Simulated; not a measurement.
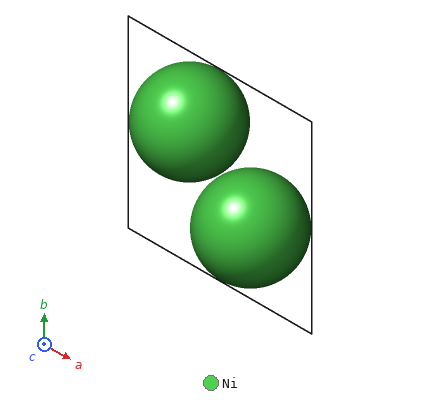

The structure, seen along [001]; the drawing may span several cells.

Structure (in its standard cell), the input geometry of an electronic-structure calculation (not necessarily at equilibrium); the starting structure was generated, so it need not be a known form of this composition:

```cif
data_structure
_symmetry_space_group_name_H-M 'P6_3/mmc'
_symmetry_Int_Tables_number 194
_cell_length_a 2.5261
_cell_length_b 2.5261
_cell_length_c 4.1564
_cell_angle_alpha 90.000
_cell_angle_beta 90.000
_cell_angle_gamma 120.000
_cell_volume 22.97
loop_
_atom_site_label
_atom_site_type_symbol
_atom_site_symmetry_multiplicity
_atom_site_Wyckoff_symbol
_atom_site_fract_x
_atom_site_fract_y
_atom_site_fract_z
_atom_site_occupancy
Ni1 Ni 2 c 0.33333 0.66667 0.25000 1
```

### What does the kinematic electron diffraction pattern along [001] look like at 100 kV (B = 0.5 Å²)?

The spots form a hexagonal net with both shortest vectors at d = 2.19 Å, 60.0° apart. They are 1 -1 0 and 1 0 0. The pattern has symmetry 6mm. No reflection of this zone is absent.

Strongest reflections with d > 0.80 Å, one of each family (|F|² from tabulated Gaussian fits of the electron scattering factors, times a small damping for the curvature of the Ewald sphere):

```
   hkl  d (Å)  I (strongest = 100)
2 -1 0  1.263                  100
 1 0 0  2.188                   79
 2 0 0  1.094                   17
3 -1 0  0.827                    7
```

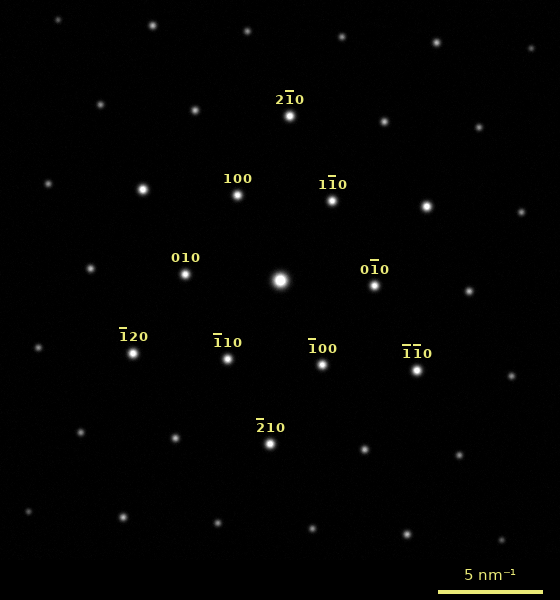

Calculated pattern, seen from the source side with [001] pointing towards the source.

Timing: the run behind this (2 atoms in its input) took 14 s of wall time on 2 threads of Intel Xeon Platinum 8488C (Sapphire Rapids). The command was `dft run input.yaml --threads 2 --pin off --max-ram 5120MiB --backend cpu --events-out ev --progress --plain --runs-dir out`. The host was shared, and the program was a development build.
